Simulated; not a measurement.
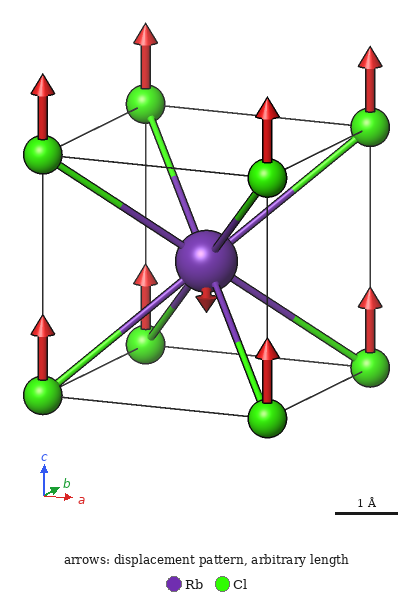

The lowest optical mode of a crystal of RbCl (a generated structure), space group Pm-3m (No. 221), at the zone centre. Displacements are drawn as red arrows; their common scale and sign are arbitrary. Style: ball-and-stick. Shown: the cell of the calculation, from a free direction.

Computed with DFT PBE, scalar-relativistic, plane waves, PAW.

Input
```yaml
crystal:
  lattice:
    - [4.0024712517, 0.0, 0.0]
    - [0.0, 4.0024712517, 0.0]
    - [0.0, 0.0, 4.0024712517]
  atoms:
    - { symbol: Rb, position: [0.5, 0.5, 0.5] }
    - { symbol: Cl, position: [0.0, 0.0, 0.0] }
basis:
  ecutwfc: 420
kpoints:
  mp_grid: { grid: [6, 6, 6] }
hamiltonian:
  xc: pbe
scf:
  occupations: { method: fixed }
output:
  eigenvalues: true
phonons:
  method: dfpt
  dielectric: true
  rigid_motions: translations
  eigenvectors: true
  qmesh: [2, 2, 2]
  temperatures: { t_max: 1000, t_step: 100 }
  qpath:
    path:
      - [[0.0, 0.0, 0.0], [0.0, 0.5, 0.0], [0.5, 0.5, 0.0], [0.0, 0.0, 0.0], [0.5, 0.5, 0.5], [0.0, 0.5, 0.0]]
      - [[0.5, 0.5, 0.5], [0.5, 0.5, 0.0]]
    npoints: 8
```

Command:
```bash
dft run input.yaml --threads 1 --pin off --max-ram 2048MiB --backend cpu --events-out ev --progress --plain --runs-dir out
```

Frequencies are those without the non-analytic (LO–TO) term.

Is the structure stable against all modes at this point?

Yes: this softest mode has a real frequency, and so have all others here. That speaks for this wave vector alone: the rest of the zone isn't judged here. This is the T₁u mode (triply degenerate; one member of the set is drawn) at 83 cm⁻¹, the only optical level, infrared-active by symmetry. The Cl sublattice moves against the Rb sublattice, along c; the kinetic energy is shared as Cl 71 %, Rb 29 %. Its infrared intensity is 4.2 (D/Å)²/amu for the set. The value is the transverse one; the longitudinal partner lies at 158 cm⁻¹.

Run time: the PBE phonon run behind this took 56 s of wall time on one thread of Arm Neoverse V2, with a peak memory of 0.48 GiB. The host was shared, and the program was a development build.
